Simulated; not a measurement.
## Band-structure calculation, with input and output: ZnO (part 2 of 2)

Continued. System: ZnO (P6₃mc, 8 atoms in the cell). Method: DFT, LDA, plane waves, PAW, no spin polarisation; cutoff 420 eV, 12×12×4 k-mesh, fixed occupations. The structure was built on a prototype by a generator. The geometry comes from this level: r2SCAN.

Geometry of the input (Å; fractional positions):
```
3.2265  0.0000  0.0000
-1.6132  2.7942  0.0000
0.0000  0.0000  10.4726
Zn 0.0000  0.0000  -0.0006
Zn 0.3333  0.6667  0.2496
Zn 0.0000  0.0000  0.4994
Zn 0.6667  0.3333  0.7496
O  0.0000  0.0000  0.1882
O  0.3333  0.6667  0.4379
O  0.0000  0.0000  0.6882
O  0.6667  0.3333  0.9379
```

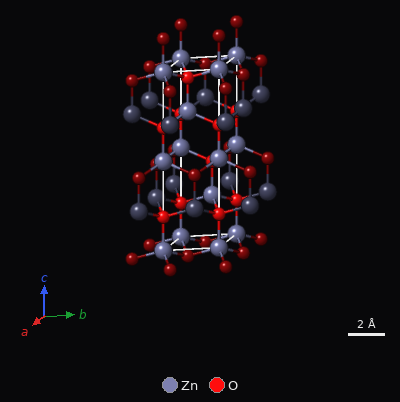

Fig. 1: The structure (ball-and-stick view of the cell of the calculation, seen slightly off an axis; neighbours outside the cell are drawn fainter).

**File bands.tsv, continued**
```
1.124314	-17.120864	-17.012048	-16.991397	-16.886247	-6.301620	-6.219677	-5.929221	-5.835739	-5.582507	-5.473331	-5.346963	-5.342509	-5.313623	-5.144051	-4.993154	-4.978462	-4.581368	-4.520280	-4.453387	-4.441665	-4.427259	-4.377228	-4.324028	-4.308984	-4.058934	-3.977613	-3.498875	-3.483475	-2.751734	-2.297038	-1.979694	-1.536231	-1.512071	-1.427167	-0.981015	-0.840678	5.248980	5.340816	6.119304	6.404457	7.682665	8.287088
1.773437	-16.962259	-16.950964	-16.929193	-16.929193	-5.855243	-5.855243	-5.848612	-5.663394	-5.663394	-5.460919	-5.230544	-5.230544	-5.027122	-4.853630	-4.842673	-4.842673	-4.687143	-4.687143	-4.595269	-4.595269	-4.521213	-4.472849	-4.472849	-4.087349	-3.973196	-3.973196	-3.809832	-3.591022	-3.132756	-3.132756	-2.174378	-2.174378	-1.986871	-1.555970	-1.555970	-1.308791	7.233883	7.233883	7.635645	7.824285	7.824285	7.863129
3.105891	-17.762563	-17.762563	-17.220407	-17.220407	-5.962901	-5.962901	-5.909738	-5.909738	-5.808203	-5.808203	-5.808203	-5.808203	-5.645802	-5.645802	-5.645802	-5.645802	-4.574422	-4.574422	-4.574422	-4.574422	-4.459043	-4.459043	-4.459043	-4.459043	-3.529905	-3.529905	-1.039325	-1.039325	-0.693074	-0.693074	-0.693074	-0.693074	-0.115573	-0.115573	-0.115573	-0.115573	1.810813	1.810813	4.646031	4.646031	8.528828	8.528828
4.230205	-17.085849	-17.085849	-16.919409	-16.919409	-6.225133	-6.225133	-5.942153	-5.942153	-5.514338	-5.514338	-5.370412	-5.370412	-5.101263	-5.101263	-5.097148	-5.097148	-4.531978	-4.531978	-4.449857	-4.449857	-4.402790	-4.402790	-4.318102	-4.318102	-4.033619	-4.033619	-3.530613	-3.530613	-2.280210	-2.280210	-2.053447	-2.053447	-1.248408	-1.248408	-1.036063	-1.036063	5.603619	5.603619	5.912616	5.912616	7.906669	7.906669
4.879329	-16.956660	-16.956660	-16.929232	-16.929232	-5.881828	-5.881828	-5.666756	-5.666756	-5.581980	-5.581980	-5.299161	-5.299161	-4.983469	-4.983469	-4.916927	-4.916927	-4.645101	-4.645101	-4.616671	-4.616671	-4.337927	-4.337927	-4.268903	-4.268903	-4.053852	-4.053852	-3.694690	-3.694690	-3.040795	-3.040795	-2.351713	-2.351713	-1.640340	-1.640340	-1.454463	-1.454463	7.232374	7.232374	7.703921	7.703921	7.747627	7.747627
```

**File v_z.tsv**
```
# z_ang	v_es[eV]	v_tot[eV]
# format = dft-planar-average/11
# xc	lda
# density_cutoff_ev	1680
# datasets	Zn=:simpson_from_first_knot:soft:shift=-1931363	O=:simpson_from_first_knot:soft:shift=-566719
# lattice	3.226498827	0.000000000	0.000000000
# lattice	-1.613249413	2.794229949	0.000000000
# lattice	0.000000000	0.000000000	10.472602457
# sites	8
# site	30	0.000000000	0.000000000	-0.006450505
# site	30	-0.000000000	1.862819966	2.613582517
# site	30	0.000000000	0.000000000	5.229850723
# site	30	1.613249413	0.931409983	7.849883746
# site	8	0.000000000	0.000000000	1.970446955
# site	8	-0.000000000	1.862819966	4.585948183
# site	8	0.000000000	0.000000000	7.206748184
# site	8	1.613249413	0.931409983	9.822249412
0.000000	-8.357318e-1	-1.448605e1
0.145453	2.634237e-1	-1.259954e1
0.290906	1.473137e0	-1.036216e1
0.436358	3.196457e0	-7.449229e0
0.581811	5.230813e0	-4.235521e0
0.727264	7.401683e0	-1.138723e0
0.872717	9.290274e0	1.248230e0
1.018170	1.034563e1	2.349623e0
1.163622	1.069374e1	2.338970e0
1.309075	1.019917e1	1.165246e0
1.454528	8.378544e0	-1.539258e0
1.599981	6.125248e0	-4.751314e0
1.745434	3.484892e0	-8.312290e0
1.890887	6.672812e-1	-1.197115e1
2.036339	-1.514375e0	-1.491012e1
2.181792	-2.673943e0	-1.665973e1
2.327245	-2.869405e0	-1.713367e1
2.472698	-2.205379e0	-1.635106e1
2.618151	-8.776179e-1	-1.453209e1
2.763603	2.324143e-1	-1.263680e1
2.909056	1.438769e0	-1.040338e1
3.054509	3.159538e0	-7.491841e0
3.199962	5.193327e0	-4.274706e0
3.345415	7.366158e0	-1.171354e0
3.490867	9.262772e0	1.225526e0
3.636320	1.032731e1	2.333299e0
3.781773	1.067724e1	2.318201e0
3.927226	1.016606e1	1.121623e0
4.072679	8.335681e0	-1.596717e0
4.218132	6.086034e0	-4.806255e0
4.363584	3.445815e0	-8.367020e0
4.509037	6.407080e-1	-1.201262e1
4.654490	-1.520412e0	-1.492978e1
4.799943	-2.658671e0	-1.665433e1
4.945396	-2.839789e0	-1.710870e1
5.090848	-2.162222e0	-1.630715e1
5.236301	-8.357318e-1	-1.448605e1
5.381754	2.634237e-1	-1.259954e1
5.527207	1.473137e0	-1.036216e1
5.672660	3.196457e0	-7.449229e0
5.818112	5.230813e0	-4.235521e0
5.963565	7.401683e0	-1.138723e0
6.109018	9.290274e0	1.248230e0
6.254471	1.034563e1	2.349623e0
6.399924	1.069374e1	2.338970e0
6.545377	1.019917e1	1.165246e0
6.690829	8.378544e0	-1.539258e0
6.836282	6.125248e0	-4.751314e0
6.981735	3.484892e0	-8.312290e0
7.127188	6.672812e-1	-1.197115e1
7.272641	-1.514375e0	-1.491012e1
7.418093	-2.673943e0	-1.665973e1
7.563546	-2.869405e0	-1.713367e1
7.708999	-2.205379e0	-1.635106e1
7.854452	-8.776179e-1	-1.453209e1
7.999905	2.324143e-1	-1.263680e1
8.145357	1.438769e0	-1.040338e1
8.290810	3.159538e0	-7.491841e0
8.436263	5.193327e0	-4.274706e0
8.581716	7.366158e0	-1.171354e0
8.727169	9.262772e0	1.225526e0
8.872622	1.032731e1	2.333299e0
9.018074	1.067724e1	2.318201e0
9.163527	1.016606e1	1.121623e0
9.308980	8.335681e0	-1.596717e0
9.454433	6.086034e0	-4.806255e0
9.599886	3.445815e0	-8.367020e0
9.745338	6.407080e-1	-1.201262e1
9.890791	-1.520412e0	-1.492978e1
10.036244	-2.658671e0	-1.665433e1
10.181697	-2.839789e0	-1.710870e1
10.327150	-2.162222e0	-1.630715e1
```

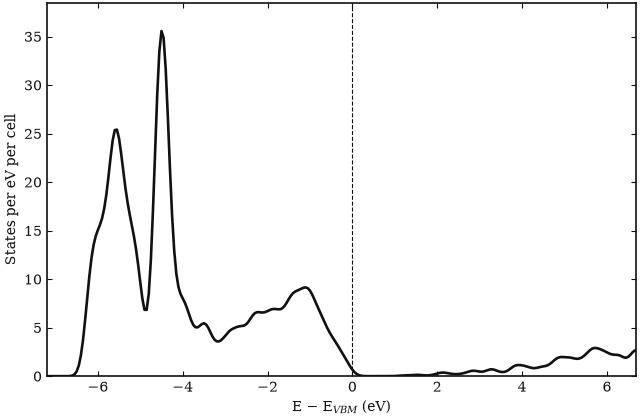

Fig. 2: Density of states (the curve is built from the levels of the k mesh with Gaussians 0.3 eV wide, which also blur the band edges), with energies from the valence-band top. There is a gap of 0.68 eV on the k-point mesh. Small ripples come from the finite k-point mesh.

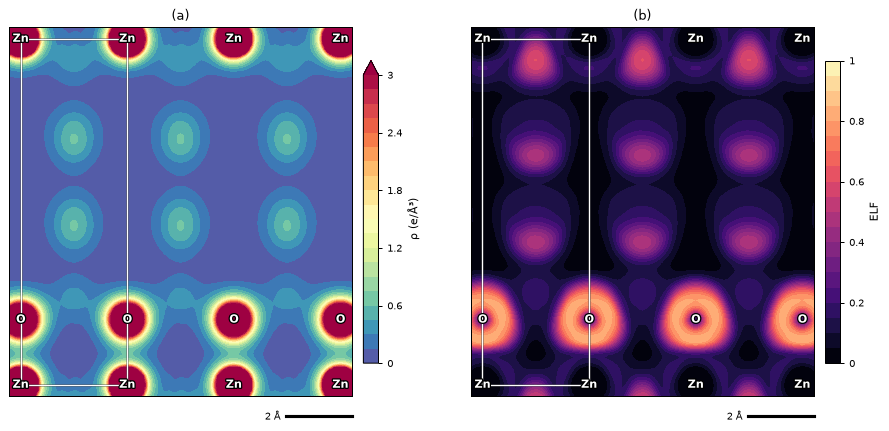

Fig. 3: (a) valence pseudo-density; (b) electron localisation function on the (100) plane of the conventional cell. The plane passes through Zn and O nuclei. Zn–O (1.97 Å): ρ is about 0.64 e/Å³ halfway; the ELF is about 0.25 at the midpoint. Away from the nuclei the density in this plane falls to 0.02 e/Å³ at its lowest. In a PAW calculation such maps are meaningful between the atoms, not at the nuclei.

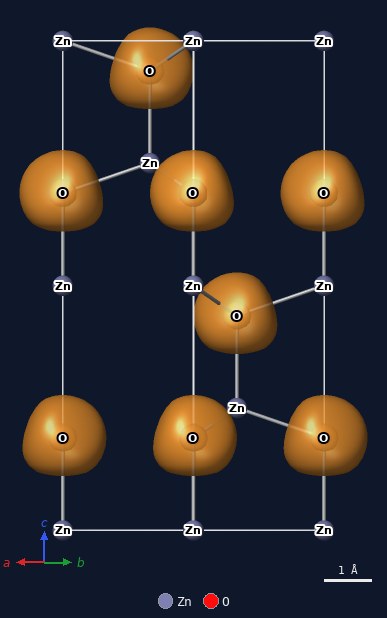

Fig. 4: Isosurface of the ELF at 0.6 (orange), seen along [110]. Only the valence region is drawn (cores and ρ < 0.01 e/Å³ removed). Sticks mark near contacts. The outline is the cell set on symmetry axes. Values along the shortest contacts: Zn–O (1.97 Å): the ELF is about 0.25 at the midpoint.

**Results in brief**

```json
{"quantity": "outcome", "value": "converged"}
{"quantity": "space group (tolerance 0.01 Å)", "value": "P6₃mc (186)"}
{"quantity": "electrons treated", "value": "72"}
{"quantity": "free energy", "value": "−15207.7776 eV"}
{"quantity": "Fermi energy", "value": "6.896 eV"}
{"quantity": "gap on the k-point mesh", "value": "0.68 eV"}
{"quantity": "pressure", "value": "−6.09 GPa"}
{"quantity": "largest force (length of the vector)", "value": "0.006 eV/Å"}
{"quantity": "hardware", "value": "4 threads of Intel Xeon (Sapphire Rapids), 16 GiB of memory available, shared host"}
{"quantity": "wall time", "value": "10 s (CPU time 38 s)"}
{"quantity": "peak memory", "value": "0.54 GiB"}
```

**Notes**

The cell is under a tension of 6.1 GPa at this level, so it is not at its equilibrium volume.
